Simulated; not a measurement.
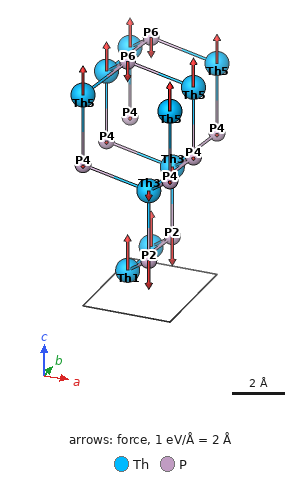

Starting geometry of a slab of composition ThP (cut from the F-43m phase) with the computed forces as red arrows. The picture is a ball-and-stick view of the 1 × 2 repeat of the cell, outlined in the plane, without the vacuum, seen slightly off an axis.

The slab is the (1 1 1) face of ThP.

Computed with DFT PBE, scalar-relativistic, plane waves, PAW. Settings: plane-wave cutoff 420 eV; k-point mesh 9 × 9 × 1; occupations gaussian; smearing width 0.1 eV; no spin polarisation; dipole correction; atoms relaxed in a fixed cell; force threshold 0.02 eV/Å; at most 60 steps.

Is this structure relaxed? If not, where do the atoms go?

Answer. It isn't relaxed: the largest force vector, on Th1, is 0.73 eV/Å. The atoms end up moving mostly along the starting forces (cosine between the two patterns 0.86). The energy falls by 0.162 eV per cell of the calculation in 4 geometry steps. The largest force component goes from 0.73 to 0.0011 eV/Å. The largest move relative to the layer's centre is that of Th1, 0.26 Å along the normal (+c). Largest moves by element: Th 0.26 Å, P 0.11 Å. The cell doesn't change. Among the contacts that change: Th1–P2 2.788 → 2.692 Å, Th5–P6 2.788 → 2.748 Å, P2–Th3 2.788 → 2.813 Å. Bond angles that change, for instance: Th1–P2–Th3 109.5° → 102.4°, Th1–P2–Th1 109.5° → 115.5°, P2–Th1–P2 109.5° → 115.5°.

The PBE relaxation behind this (6 atoms in its input) took 64 s of wall time on 2 threads of Arm Neoverse V1, with a peak memory of 0.62 GiB. The command was `dft run input.yaml --threads 2 --pin off --max-ram 5632MiB --backend cpu --events-out ev --progress --plain --runs-dir out`. The host was shared, and the program was a development build.
